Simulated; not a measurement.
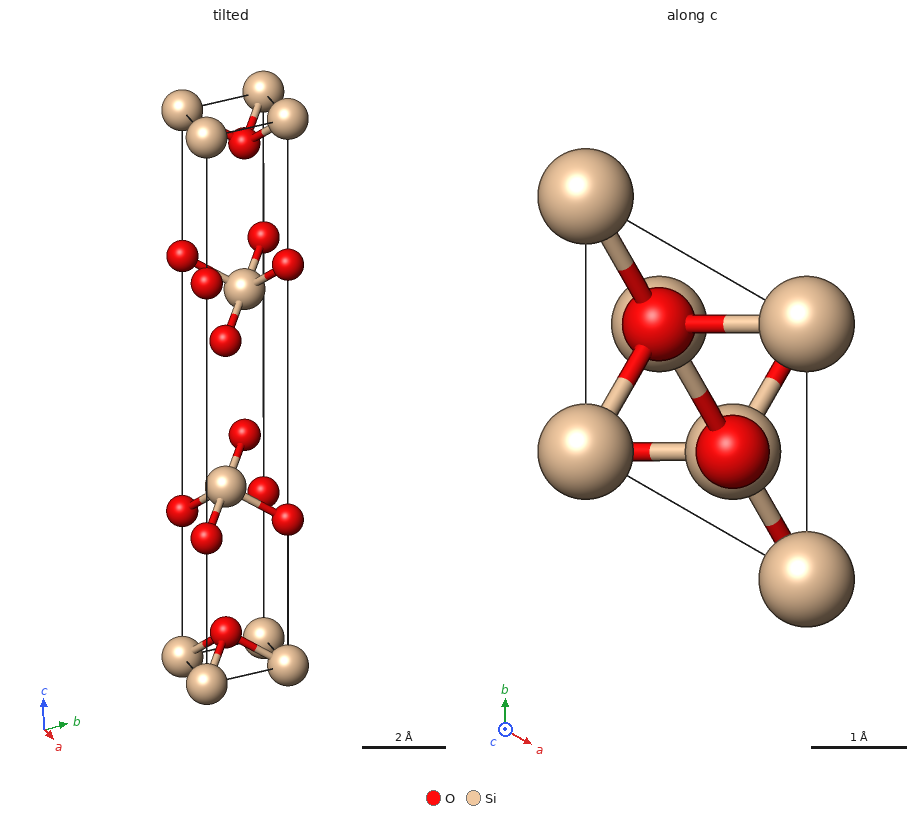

Shown here is a ball-and-stick view of the crystal, taken slightly off an axis and along the c axis. The drawn cell (a repeat of the simulation cell) is outlined; an atom on or near a face, edge or corner is repeated at each equivalent position. Cell: a = 2.69 Å, b = 2.69 Å, c = 13.73 Å, α = 90.13°, β = 90.12°, γ = 120.00°.

The initial geometry was a structure type filled with these elements by a generator (whether the compound takes this form wasn't checked). Earlier steps of the study may have refined or changed the cell and positions. A calculation with the program used it as input.

Q: Caption:

A: Chemical formula SiO2. Strictly the space group is C2/m (No. 12, within 0.01 Å). It is a distorted form of a rhombohedral (trigonal R) structure, space group R-3m (No. 166) within 0.25 Å: cadmium chloride (CdCl₂) type. The cell has 9 atoms, namely 3 Si, 6 O. The coordination shell of O holds three Si in a trigonal pyramidal arrangement at about 1.8 Å. Si bonds to six O in a distorted octahedral arrangement at about 1.8 Å. The contacts within bonding distance build SiO2 layers parallel to (001).

Method used: unnamed code, DFT PBE+D3(BJ), scalar-relativistic, plane waves, PAW. It ran with a cutoff energy of 420 eV, k-points about 0.27 Å⁻¹ apart, Gaussian smearing of 0.02 eV, no spin polarisation.

Q: Predict the gap.

A: An insulator at this level, with a gap of 6.16 eV, indirect.

Q: How are the electrons shared out in a Bader analysis?

A: Si +3.24 e; O -1.62 e.

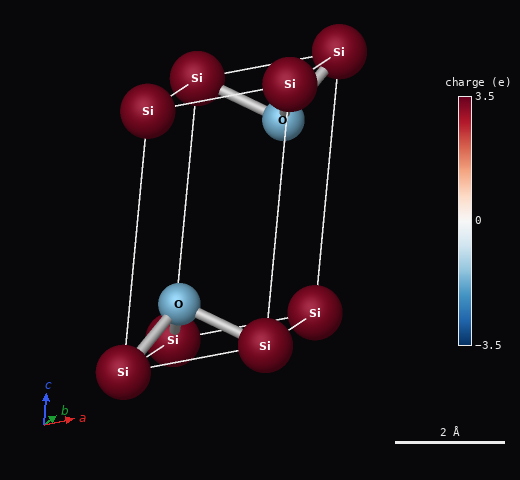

The atoms coloured by those charges. The run's cell of 3 atoms is drawn, so axes and origin can differ from the first picture.

Q: Is the structure in equilibrium?

A: Yes. All forces vanish to within 0.01 eV/Å. The pressure is 0.0 GPa, close to zero.

Timing: the PBE+D3(BJ) single point behind this (3 atoms in its input) took 64 s (wall time) on one thread of AMD EPYC 7R43 (Zen 3), with a peak memory of 0.53 GiB. The command was `dft run input.yaml --threads 1 --pin off --max-ram 2560MiB --backend cpu --events-out ev --progress --plain --runs-dir out`. The host was shared, and the program was a development build.
